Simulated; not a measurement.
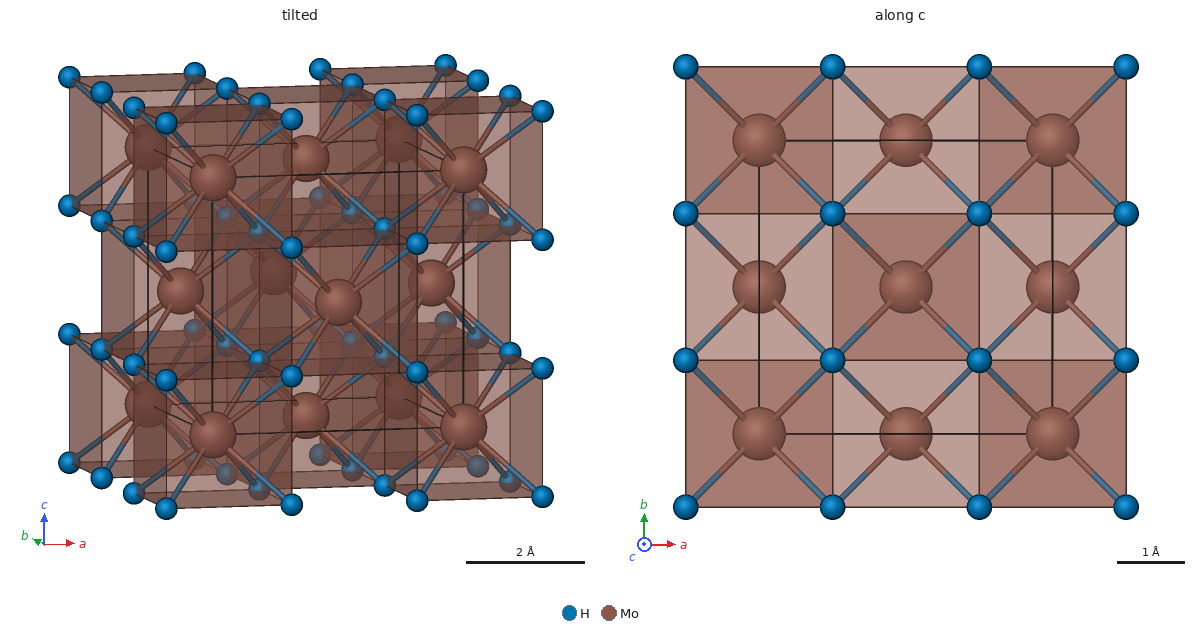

Drawn in the polyhedral manner and seen slightly off an axis and along the c axis. The box is the conventional unit cell; atoms on or close to its faces, edges and corners are drawn wherever they repeat. Some neighbours outside the box are added. Cell: a = 4.41 Å, b = 4.41 Å, c = 4.41 Å, α = 90.00°, β = 90.00°, γ = 90.00°.

Source of the structure: a structure type filled with these elements by a generator (whether the compound takes this form wasn't checked). Earlier steps of the study may have refined or changed the cell and positions. It went into a calculation with the program.

What structure is drawn here?

Answer. Its composition is MoH₂. Space group: Fm-3m (No. 225). Lattice: face-centred cubic. The arrangement is known as fluorite (CaF₂ type). Atoms per cell: 12 (4 Mo, 8 H). The polyhedra are MoH8 cubes; they share edges. H is linked to four Mo in a tetrahedral arrangement at about 1.9 Å. Around each Mo lie eight H in a cubic arrangement at about 1.9 Å. Some metal-metal contacts may not be counted.

Setup: unnamed code, DFT r2SCAN, scalar-relativistic, plane waves, PAW; a cutoff energy of 500 eV, k-points about 0.14 Å⁻¹ apart, Gaussian smearing of 0.1 eV, no spin polarisation.

Is it conducting or gapped at this level?

Answer. No gap: in this calculation bands cross the Fermi level.

Give the Bader charge of each element.

Answer. Mo +1.03 e; H -0.52 e.

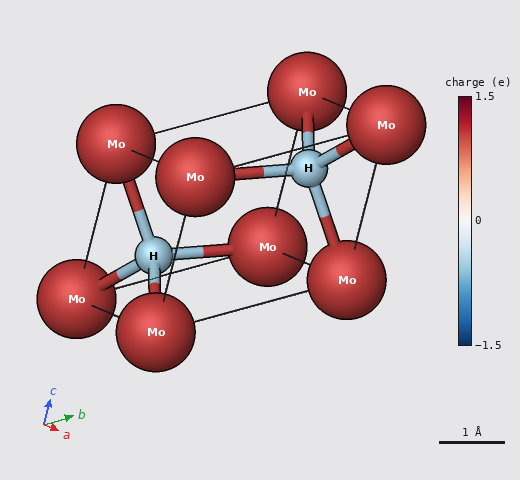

The atoms coloured by those charges. The run's cell of 3 atoms is drawn, so axes and origin can differ from the first picture.

Are forces and stress small enough to call this relaxed?

Answer. No. All forces vanish to within 0.01 eV/Å. The pressure is -2.3 GPa, so the cell would contract.

Timing: the r2SCAN single point behind this (3 atoms in its input) took 26 s on one thread of Intel Xeon 6975P-C (Granite Rapids), with a peak memory of 0.47 GiB. Launch command: `dft run input.yaml --threads 1 --pin off --max-ram 2560MiB --backend cpu --events-out ev --progress --plain --runs-dir out`. The host was shared, and the program was a development build.
